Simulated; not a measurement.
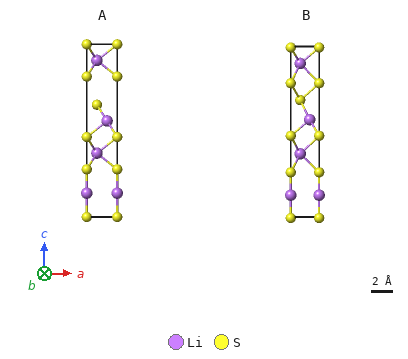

Two geometries of a crystal of Li4S5 (a generated structure, set up in P3m1) (coarse preliminary run), drawn at one scale. One is the start of a relaxation, the other its converged end. The picture is a ball-and-stick view of the cell of the calculation, seen along the b axis.

These are results of DFT PBE+D3(BJ), scalar-relativistic, plane waves, PAW, not measurements. Set-up: plane-wave cutoff 420 eV; k-point mesh 6 × 6 × 1; occupations gaussian; smearing width 0.1 eV; no spin polarisation; cell and atoms relaxed; force threshold 0.04 eV/Å; at most 70 steps.

Which one is relaxed?

Answer. Structure B is the relaxed one. After 7 accepted moves (8 points after the start) the energy has fallen by 185 meV per atom. Largest force component: 0.72 eV/Å at the start, 0.0025 eV/Å at the end. The pressure goes from −4.06 to 0.01 GPa. At 1 point the geometry stayed and the basis and grid were re-selected for the new cell (energy shift of 0.1 meV per atom at most each time). The largest move relative to the cell is that of an S atom, 0.59 Å along +c. Largest moves by element: S 0.59 Å, Li 0.24 Å. The drawn cell changes as follows: a = b 3.390 → 3.161 Å (−6.8 %), c 16.649 → 16.437 Å (−1.3 %); the volume changes by −14.2 %. Near-neighbour distances that change, for instance: S–S 3.350 → 2.444 Å, Li–S 2.500 → 2.640 Å, Li–S 2.500 → 2.387 Å, Li–S 2.300 → 2.201 Å. New near contacts form: S–S (3.35 → 2.44 Å). Among the angles between lasting bonds that change: S–Li–S 85.4° → 74.1°, Li–S–Li 85.4° → 74.1°, S–Li–S 76.9° → 87.9°. The space group stays P3m1 (No. 156).

Time and hardware: the PBE+D3(BJ) cell relaxation behind this (9 atoms in its input) took 24 s of wall time on one thread of Arm Neoverse V2, with a peak memory of 0.35 GiB. The command was `dft run input.yaml --threads 1 --pin off --max-ram 2560MiB --backend cpu --events-out ev --progress --plain --runs-dir out`. The host was shared with other jobs. The program was a development build.
